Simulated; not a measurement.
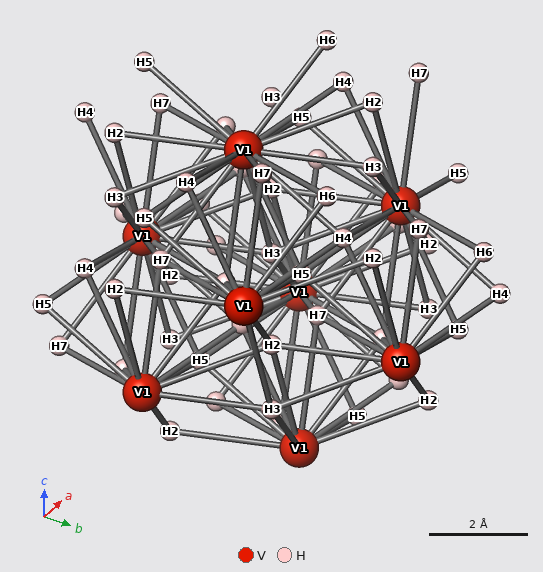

This is the input geometry for a relaxation of solid VH6 (a generated structure, set up in Pm-3m) (coarse preliminary run). A ball-and-stick model of the atoms within 5.0 Å of the atom that moves most (axes of the cell of the calculation), seen from a free direction.

Computed with DFT PBE, scalar-relativistic, plane waves, PAW.

Input file:
```yaml
crystal:
  lattice:
    - [3.81515317, 0.0, 0.0]
    - [0.0, 3.81515317, 0.0]
    - [0.0, 0.0, 3.81515317]
  atoms:
    - { symbol: V, position: [0.0, 0.0, 0.0], spin: 2.0 }
    - { symbol: H, position: [0.5, 0.5, 0.207] }
    - { symbol: H, position: [0.5, 0.5, 0.793] }
    - { symbol: H, position: [0.207, 0.5, 0.5] }
    - { symbol: H, position: [0.793, 0.5, 0.5] }
    - { symbol: H, position: [0.5, 0.207, 0.5] }
    - { symbol: H, position: [0.5, 0.793, 0.5] }
basis:
  ecutwfc: 420
kpoints:
  mp_grid: { grid: [4, 4, 4] }
hamiltonian:
  xc: pbe
scf:
  occupations: { method: gaussian, width: 0.1 }
  lower_state_search: "off"
output:
  forces: true
  stress: true
  eigenvalues: true
  populations: true
magnetization:
  spin_polarized: true
relax:
  adjacent_minimum: "off"
  f_tol: 0.04
  max_steps: 70
  cell: { stress_tol: 0.4 }
```

Command:
```bash
dft run input.yaml --threads 1 --pin off --max-ram 2560MiB --backend cpu --events-out ev --progress --plain --runs-dir out
```

Predict the outcome.

The largest moves relative to the cell, 0.33 Å, are those of H2, H3, H4, H5, H6 and H7. H3 goes along +c. V stays in place. The drawn cell changes as follows: a = b = c 3.815 → 3.619 Å (−5.1 %); the volume changes by −14.7 %. Some distances before and after: H2–H3 1.579 → 0.831 Å, V1–H2 2.811 → 2.592 Å. The space group stays Pm-3m (No. 221). The energy falls by 459 meV per atom in 7 accepted moves (9 points after the start). The largest force component goes from 0.41 to 0.015 eV/Å. The pressure goes from −17.91 to −0.11 GPa. The line search rejected the trial step at point 6 of the run, counted from 0. At 1 point the geometry stayed and the basis and grid were re-selected for the new cell (energy shift of 1.4 meV per atom at most each time).

Step by step:

```json
{"step": "0", "E − E(0), meV/atom": "0.00", "largest force component, eV/Å": "0.4092", "pressure, GPa": "-17.91", "volume, Å³/atom": "7.933", "note": ""}
{"step": "1", "E − E(0), meV/atom": "-142.05", "largest force component, eV/Å": "0.6410", "pressure, GPa": "-16.56", "volume, Å³/atom": "6.829", "note": ""}
{"step": "2", "E − E(0), meV/atom": "-332.52", "largest force component, eV/Å": "1.4087", "pressure, GPa": "-6.74", "volume, Å³/atom": "5.818", "note": ""}
{"step": "3", "E − E(0), meV/atom": "-384.22", "largest force component, eV/Å": "2.4704", "pressure, GPa": "16.88", "volume, Å³/atom": "5.327", "note": ""}
{"step": "4", "E − E(0), meV/atom": "-422.86", "largest force component, eV/Å": "1.1471", "pressure, GPa": "-3.86", "volume, Å³/atom": "6.133", "note": ""}
{"step": "5", "E − E(0), meV/atom": "-455.55", "largest force component, eV/Å": "0.6069", "pressure, GPa": "-2.20", "volume, Å³/atom": "6.750", "note": ""}
{"step": "6", "E − E(0), meV/atom": "-438.44", "largest force component, eV/Å": "1.3694", "pressure, GPa": "4.05", "volume, Å³/atom": "7.310", "note": "rejected"}
{"step": "7", "E − E(0), meV/atom": "-460.69", "largest force component, eV/Å": "0.0922", "pressure, GPa": "0.14", "volume, Å³/atom": "6.833", "note": ""}
{"step": "8", "E − E(0), meV/atom": "-460.91", "largest force component, eV/Å": "0.0188", "pressure, GPa": "0.00", "volume, Å³/atom": "6.770", "note": ""}
{"step": "9", "E − E(0), meV/atom": "-459.48", "largest force component, eV/Å": "0.0150", "pressure, GPa": "-0.11", "volume, Å³/atom": "6.770", "note": "same geometry, new basis"}
```

Final geometry:

```
V H
1.0
     3.61872    0.00000    0.00000
     0.00000    3.61872    0.00000
     0.00000    0.00000    3.61872
V H
1 6
Direct
  0.00000 0.00000 0.00000
  0.50000 0.50000 0.11484
  0.50000 0.50000 0.88516
  0.11484 0.50000 0.50000
  0.88516 0.50000 0.50000
  0.50000 0.11484 0.50000
  0.50000 0.88516 0.50000
```

The end point in the same view:

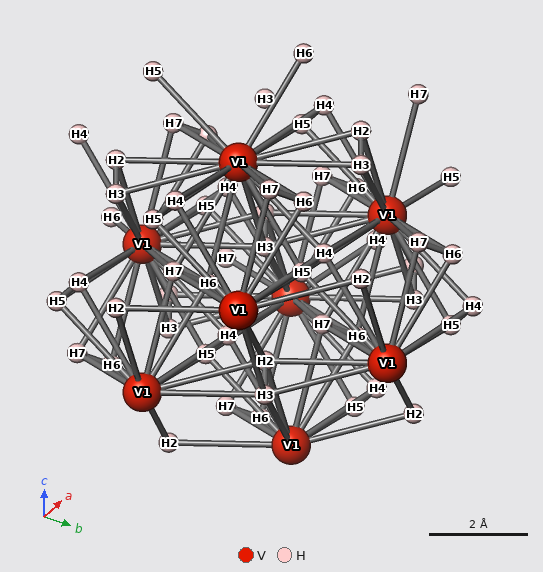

Limits of the set-up: the k-point mesh may be coarse for a cell with partly filled bands.

Time and hardware: the PBE cell relaxation behind this (7 atoms in its input) took 16 s on one thread of Intel Xeon at 2.7 GHz, with a peak memory of 0.34 GiB. The host was shared, so the time is rough. The program was a development build.
